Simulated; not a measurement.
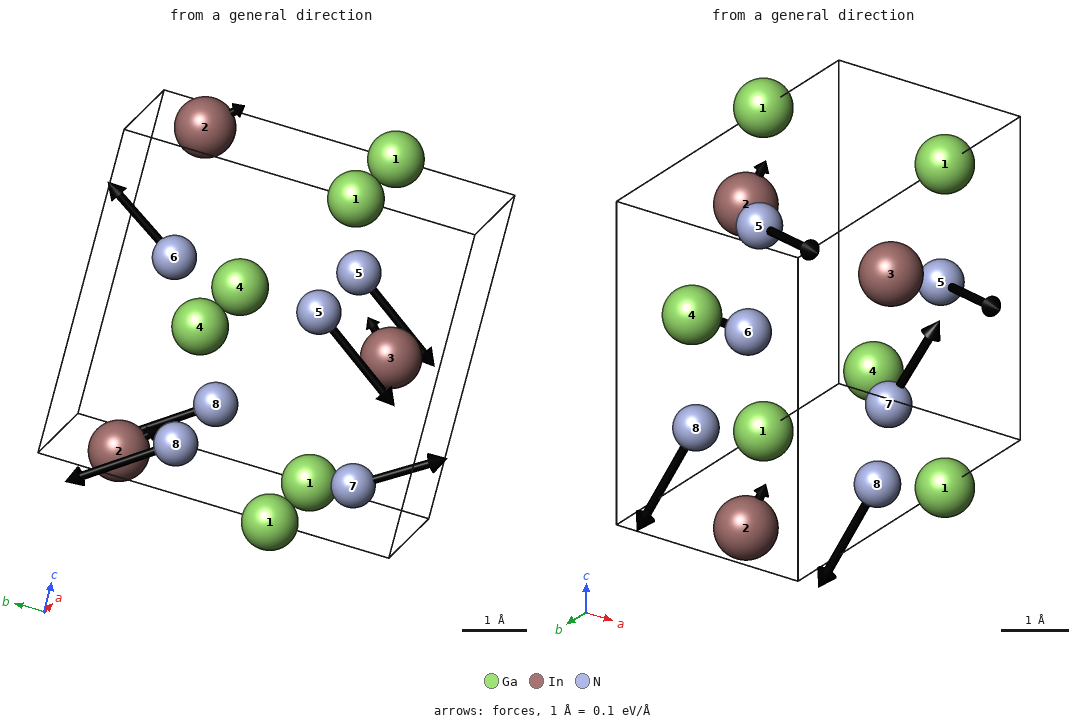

Drawn in the spheres-only manner and seen from two general directions. The simulation cell is drawn as a box. The arrows are the computed forces on the atoms.

System: InGaN2. Results below were computed with an electronic-structure code, DFT, HSE06, plane waves, PAW; the settings were wavefunction cutoff 420 eV, a 4×4×4 grid in reciprocal space, no spin polarisation.

Question: Does the picture show a structure at its energy minimum?

Answer: No. The atoms still feel forces of up to about 0.16 eV/Å, above a usual threshold of 0.01 to 0.03 eV/Å.

Question: Name the atom under the greatest force.

Answer: N5 and N8, about 0.16 eV/Å.

The model was built from a structure type filled with these elements by a generator (whether the compound takes this form wasn't checked). Earlier steps of the study, as a rule a relaxation of our own, may have changed the cell and positions, so they can lie some per cent off the listed ones. An electronic-structure calculation with the program was run on it.

The HSE06 single point behind this (8 atoms in its input) needed 69 s of wall time on 4 threads of Intel Xeon 6975P-C (Granite Rapids), with a peak memory of 2.9 GiB. The host was shared, and the program was a development build.
